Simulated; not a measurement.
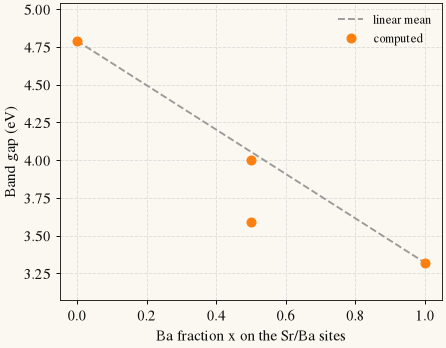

Band gap against composition for ordered alloys between SrO (x = 0) and BaO (x = 1) on the rocksalt lattice, each cell relaxed with r2SCAN. Gaps are the smallest over the k points computed, and direct or indirect in the zone of each ordered cell. Method: HSE06, built-in PAW set, no spin polarisation, no spin-orbit coupling.

How large is the bowing?

With b = (linear mean − gap)/[x(1 − x)], the cells give 1.9 eV for BaSrO2 ([001] layers) and 0.2 eV for BaSrO2 ([111] layers). All lie under the line between the end compounds.

```
  cell     x  atoms            space group  volume (Å³/atom)  gap (eV)           kind
   SrO  0.00      2                  Fm-3m             17.17      4.79       indirect
BaSrO2  0.50      4  P4/mmm ([001] layers)             19.38      3.59  nearly direct
BaSrO2  0.50      4    R-3m ([111] layers)             19.16      4.00         direct
   BaO  1.00      2                  Fm-3m             21.30      3.32         direct
```

The end compounds differ in kind (SrO indirect, BaO direct), so a band edge changes place along the series and b mixes that crossover with true bowing. The end compounds differ by 7.4 % in lattice parameter (cube root of the volume). Small ordered cells aren't random alloys; their gaps depend on the ordering. The PAW data sets were made with another functional. BaSrO2 and BaO: the k mesh is thin for exact exchange. BaSrO2: the cell was built by a generator and needn't be a form met in nature. BaO: spin-orbit coupling is left out, which matters for Ba.

Run times: 4 timed runs behind this (HSE06 single point; inputs of 2 to 4 atoms) took 19 s to 4.6 min of wall time each, on 2 threads of Arm Neoverse V1 or Arm Neoverse V2 (where recorded). Launch command of the longest: `dft run input.yaml --threads 2 --pin off --max-ram 2211MiB --backend cpu --events-out ev --progress --plain --runs-dir out`. Some hosts were shared, so the times are rough. The program was a development build.
